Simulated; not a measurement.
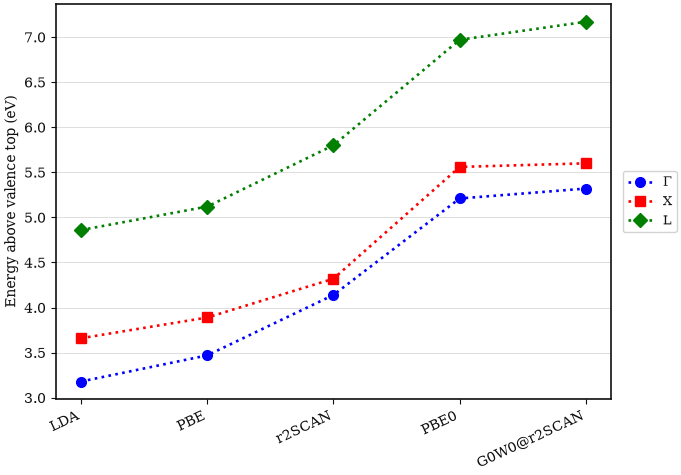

Lowest conduction level at each named k point, counted from the valence-band top at Γ, by several methods on one cell of zincblende MgS, space group F-43m (No. 216), 2 atoms in the primitive cell, relaxed with r2SCAN; cubic a = 5.662 Å. All runs are without spin-orbit coupling and carry no moments.

| method | program | Γ (eV) | X (eV) | L (eV) |
| --- | --- | --- | --- | --- |
| LDA | unnamed code | 3.18 | 3.66 | 4.86 |
| PBE | unnamed code | 3.47 | 3.89 | 5.12 |
| r2SCAN | unnamed code | 4.14 | 4.32 | 5.80 |
| PBE0 | unnamed code | 5.21 | 5.56 | 6.97 |
| G0W0@r2SCAN | unnamed code | 5.32 | 5.60 | 7.17 |

Estimate the G0W0@PBE0 values. It was run as: PBE0, built-in PAW set, 6×6×6 k mesh, 420 eV cutoff, fixed occupations, G0W0 with empty bands 248, screening cutoff 180 eV and frequency treatment contour deformation.

It starts from PBE0, whose row gives 5.21 eV at Γ. G0W0@PBE0 gives 5.83 eV at Γ, 6.18 eV at X and 7.70 eV at L, which is +0.62 eV from PBE0 at Γ.

Does G0W0@PBE0 shift these levels rigidly from PBE0?

The shifts are +0.62 eV at Γ, +0.62 eV at X and +0.73 eV at L: a spread of 0.11 eV on a mean of 0.66 eV, so one shift describes them only roughly.

How do the methods rank at Γ?

From low to high: LDA 3.18, PBE 3.47, r2SCAN 4.14, PBE0 5.21, G0W0@r2SCAN 5.32, G0W0@PBE0 5.83 eV.

Settings. LDA: built-in PAW set, 8×8×8 k mesh, 420 eV cutoff, fixed occupations. PBE: built-in PAW set, 8×8×8 k mesh, 420 eV cutoff, Fermi-Dirac smearing of 0.02 eV. r2SCAN: built-in PAW set, 8×8×8 k mesh, 500 eV cutoff, fixed occupations. PBE0: built-in PAW set, 6×6×6 k mesh, 420 eV cutoff, fixed occupations. G0W0@r2SCAN: r2SCAN, built-in PAW set, 6×6×6 k mesh, 500 eV cutoff, fixed occupations, G0W0 with empty bands 103, screening cutoff 100 eV and frequency treatment contour deformation.

These are six of the 13 methods that were run on this cell. The usual form of MgS is rocksalt. LDA, r2SCAN, PBE0, G0W0@r2SCAN and G0W0@PBE0: the PAW data sets were made with another functional. LDA, GGA and most meta-GGA functionals understate gaps. The GW runs differ in bands or cutoffs. The GW values are at finite bands, cutoffs and mesh, short of the basis limit.

Run times: 6 timed runs behind this (inputs of 2 atoms) needed 1 to 39 s of wall time each (median 5.2 s), on 2 threads of AMD EPYC 7R13 (Zen 3), where recorded, plus one NVIDIA H100 GPU for 2 of the runs. Of these: LDA single point, 1 s on 2 threads; PBE band structure, 1.5 s on 2 threads; r2SCAN single point, 2.4 s on 2 threads; PBE0 single point, 39 s on 2 threads. Each time covers all that its run computed. Some hosts were shared with other jobs. The program was a development build.
